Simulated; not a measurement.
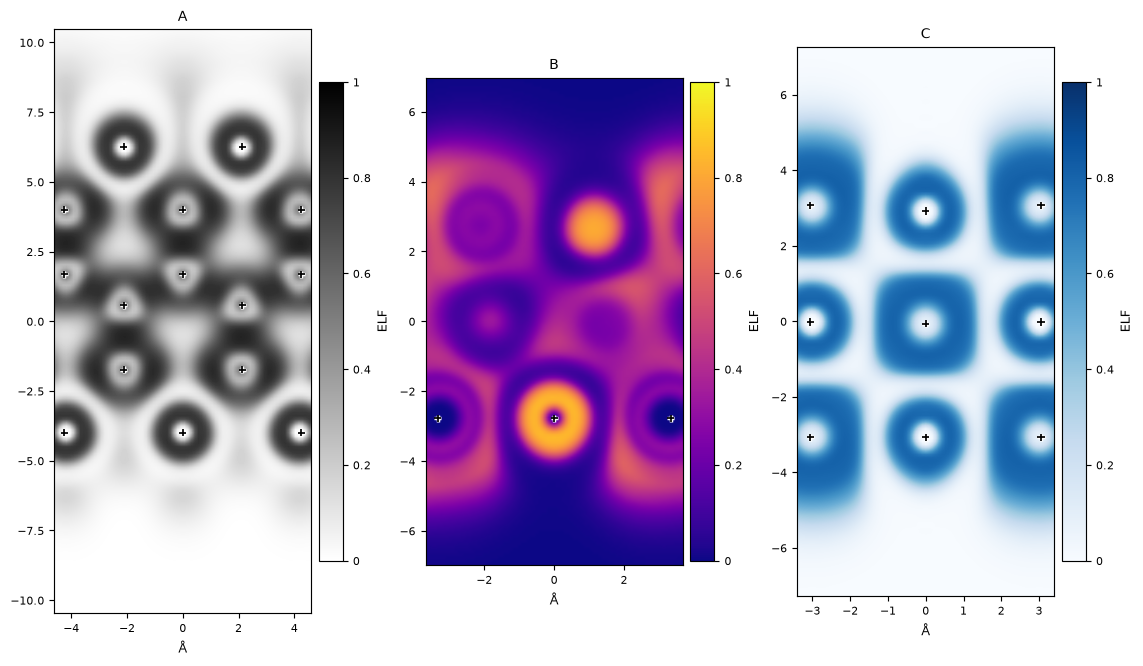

The electron localisation function of 3 systems, each on a plane through atoms (crosses mark nuclei in the plane).

Method: DFT PBE, scalar-relativistic, plane waves, PAW.

System 1: EuSi2 (slab), the (100) plane of the calculation cell, a cut from vacuum to vacuum. Not relaxed (largest force component 1.0 eV/Å); no Hubbard U on the f states and no spin–orbit coupling; spin-polarised.

```
CELL_PARAMETERS angstrom
4.25303 0.00000 0.00000
0.00000 4.25303 0.00000
0.00000 0.00000 27.52981
ATOMIC_POSITIONS crystal
Si 0.00000 0.50000 0.27243
Si 0.00000 0.00000 0.31264
Eu 0.50000 0.50000 0.35469
Si 0.00000 0.00000 0.39673
Si 0.50000 0.00000 0.43694
Eu 0.00000 0.50000 0.47898
Si 0.50000 0.00000 0.52102
Si 0.50000 0.50000 0.56123
Eu 0.00000 0.00000 0.60327
Si 0.50000 0.50000 0.64531
Si 0.00000 0.50000 0.68553
Eu 0.50000 0.00000 0.72757
```

System 2: EuSe (slab), the (110) plane of the calculation cell, a cut from vacuum to vacuum. Built by placing these elements on a known structure type; no Hubbard U on the f states and no spin–orbit coupling; spin-polarised.

```xyz
6
Lattice="4.3198 0.0000 0.0000 0.0000 4.3198 0.0000 0.0000 0.0000 23.1091" Properties=species:S:1:pos:R:3 pbc="T T T"
Eu    0.0000    0.0000    8.5000
Se    2.1599    2.1599    8.5000
Eu    2.1599    2.1599   11.5511
Se    0.0000    0.0000   11.5076
Eu    0.0000    0.0000   14.4920
Se    2.1599    2.1599   14.6389
```

System 3: GdIn (slab), the (110) plane of the calculation cell, a cut from vacuum to vacuum. Built by placing these elements on a known structure type; spin-polarised.

```
CELL_PARAMETERS angstrom
3.50199 0.00000 0.00000
0.00000 5.66695 0.00000
0.00000 0.00000 22.50656
ATOMIC_POSITIONS crystal
Gd 0.00000 0.38188 0.37767
In 0.50000 0.88188 0.37767
Gd 0.00000 0.75788 0.50071
In 0.50000 0.25738 0.49916
Gd 0.00000 0.14245 0.62069
In 0.50000 0.63019 0.62455
```

**Which map belongs to which system?**

Panel A is system 1, EuSi2: the plane holds Eu and Si. Si–Si (2.31 Å): the ELF peaks at about 0.85 between the atoms. Panel B is system 3, GdIn: the plane holds Gd and In. Panel C is system 2, EuSe: the plane holds Eu and Se. Eu–Se (2.98 Å): the ELF is about 0.20 at the midpoint (no localised pair shows between them).

Wall-clock times: PBE relaxation (2 runs, 6 atoms), 56 to 82 s each; PBE single point (12 atoms), 2.3 min. They ran on 4 threads of various AMD EPYC and Intel Xeon processors. Launch command: `dft run input.yaml --threads 4 --pin off --max-ram 10240MiB --backend cpu --events-out ev --progress --plain --runs-dir out`. The times give a sense of scale, and aren't a controlled comparison. The hosts were shared, so the times are rough. The program was a development build.
